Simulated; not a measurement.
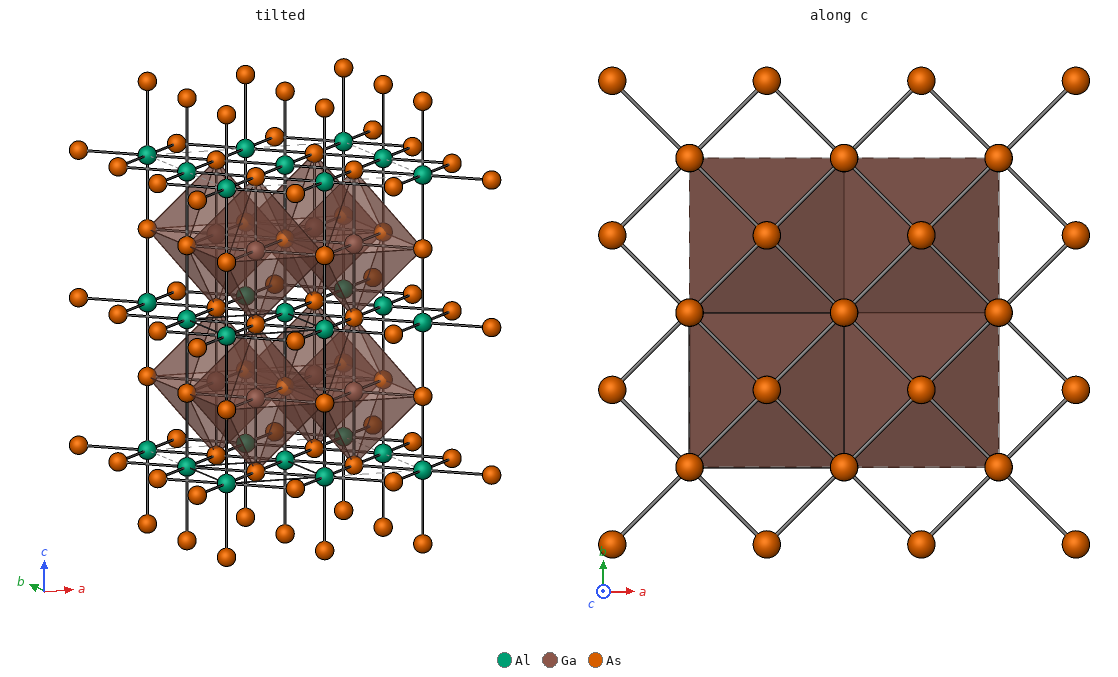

Shown here is a polyhedral view of the crystal, taken slightly off an axis and along the c axis. Solid lines give the conventional unit cell, repeated here 2×2×2 times. A few atoms beyond the faces are included.

AlGaAs$_{2}$, space group P4/mmm (No. 123), a = 3.73 Å, b = 3.73 Å, c = 5.28 Å, α = 90.00°, β = 90.00°, γ = 90.00°.

Setup: DFT, r2SCAN+rVV10, plane waves, PAW; a kinetic-energy cutoff of 500 eV, an 8×8×6 k-point grid, Fermi-Dirac smearing of 0.03 eV, no spin polarisation.

What does the calculation say: metal or gapped?

No gap: in this calculation bands cross the Fermi level.

Would the cell expand or shrink if it could?

The computed pressure is -0.1 GPa, close to zero.

Origin of the cell: a structure type filled with these elements by a generator (whether the compound takes this form wasn't checked). Earlier steps of the study may have refined or changed the cell and positions. It went into a calculation with the program.

Run time: the r2SCAN+rVV10 single point behind this (4 atoms in its input) took 9.4 s of wall time on 2 threads of AMD EPYC 7R13 (Zen 3), with a peak memory of 0.88 GiB. The host was shared, so the time is rough. The program was a development build.
